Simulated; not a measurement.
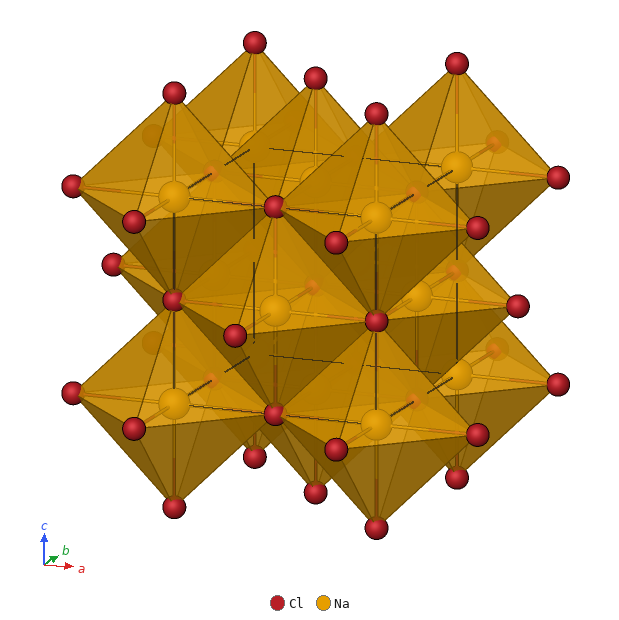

The image is a polyhedral drawing of a crystal, viewed slightly off an axis. Thin lines show the drawn cell (a repeat of the simulation cell), with boundary atoms drawn in all their periodic places. Some neighbours outside the box are added.

NaCl, a = 5.718 Å, b = 5.605 Å, c = 5.605 Å, α = 90.00°, β = 90.00°, γ = 90.00°. Strictly the space group is I4/mmm (No. 139, within 0.01 Å). It is a distorted form of a face-centred cubic structure, space group Fm-3m (No. 225) within 0.25 Å: rock salt (NaCl type). The cell started as a structure type filled with these elements by a generator (whether the compound takes this form wasn't checked). The cell was then strained or its atoms displaced on purpose. The program was used for an electronic-structure calculation on it.

This one geometry was computed with an electronic-structure code (DFT, plane waves, PAW) at three levels of theory: HSE06, PBE and r2SCAN. It was relaxed with r2SCAN and then strained.

How does the band gap change with the level of theory?

PBE: a gap of 5.09 eV, direct; r2SCAN: a gap of 5.88 eV, direct; HSE06: a gap of 6.46 eV, direct.

Collect the results in a table.

| level | cutoff (eV) | k-mesh of the run's cell | gap (eV) | pressure (GPa) |
| --- | --- | --- | --- | --- |
| HSE06 | 420 | 6×6×6 | 6.46 | 0.2 |
| PBE | 420 | 8×8×8 | 5.09 | 0.7 |
| r2SCAN | 500 | 8×8×8 | 5.88 | -0.5 |

Gaps are taken on the k-mesh, the band path or extra points of each run.

Wall times with 2 atoms in the input: PBE single point, 0.8 s; r2SCAN single point, 2 s; HSE06 single point, 21 s. They ran on 4 threads of Arm Neoverse V1. Launch command: `dft run input.yaml --threads 4 --pin off --max-ram 4608MiB --backend cpu --events-out ev --progress --plain --runs-dir out`. The times give a sense of scale, and aren't a controlled comparison. The hosts were shared, so the times are rough. The program was a development build.
